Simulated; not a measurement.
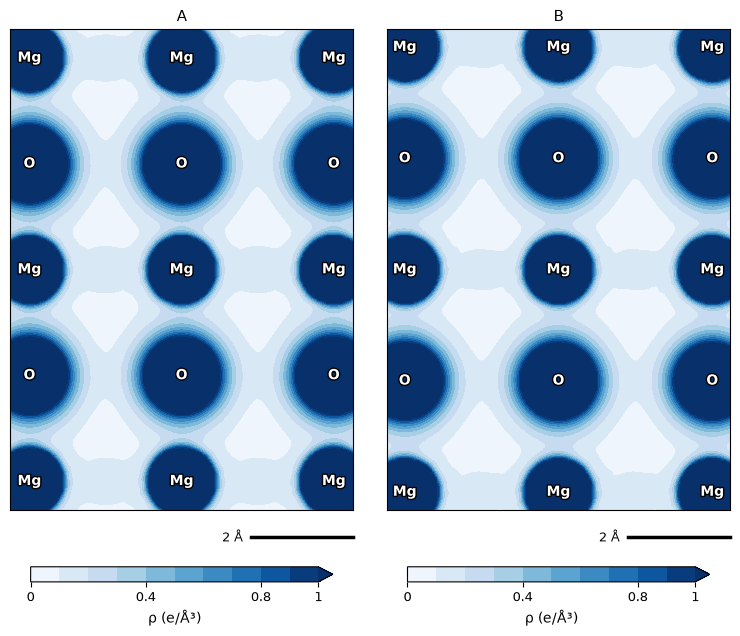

MgO. The valence electron density of two cells that differ in size and shape, on the (011̄) plane of each (indices in the axes of the calculation cell), at one length scale and on one colour scale: B has 9.7 Å³ an atom and A 9.0.

Theory: DFT, PBE, plane waves, PAW.

The density is the valence pseudo-density of a PAW calculation; it isn't the true density close to the nuclei.

The larger cell:

```
Mg O
1.0
     0.00000    2.16523    2.06673
     2.16523    0.00000    2.06673
     2.16523    2.16523    0.00000
Mg O
1 1
Cartesian
  0.0000 0.0000 0.0000
  2.1652 2.1652 2.0667
```

The smaller cell: a = 2.963 Å, b = 2.963 Å, c = 2.913 Å, α = 60.55°, β = 60.55°, γ = 58.90°.

**What changes from the larger cell to the smaller?**

From the larger cell to the smaller, one Mg–O contact goes from 2.17 to 2.06 Å, and the density at its midpoint from 0.3 to 0.37 e/Å³; the pressure goes from −0.4 to 11 GPa; the Kohn–Sham gap goes from 4.3 eV to 5.0 eV.

Cost: of two timed runs behind this (PBE single point; inputs of 2 atoms), the shorter took 0.79 s of wall time and the longer 0.8 s, on 2 threads of AMD EPYC 7R13 (Zen 3). The hosts were shared with other jobs. The program was a development build.
